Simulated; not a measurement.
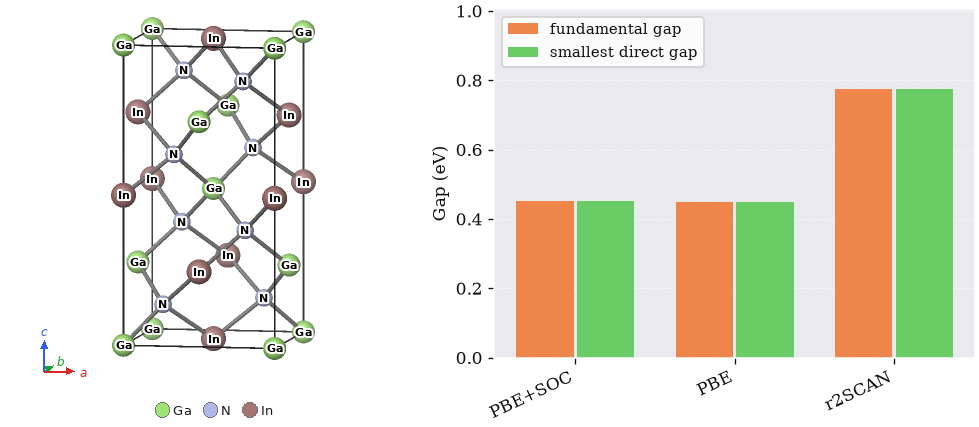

Gaps of InGaN$_{2}$, space group I-42d (No. 122), 8 atoms in the cell, at several levels of theory on one cell (plane waves and PAW; edges over the mesh and the special points).

Question: How does the gap depend on the level, and does its kind change?

Answer: In rising order: PBE 0.45 eV, PBE+SOC 0.45 eV and r2SCAN 0.77 eV. It is direct at every level.

Timing: 3 timed runs behind this (inputs of 8 atoms) took 5.7 to 24 s of wall time each, on 4 threads of Intel Xeon 6975P-C (Granite Rapids). The hosts were shared, so the times are rough. The program was a development build.
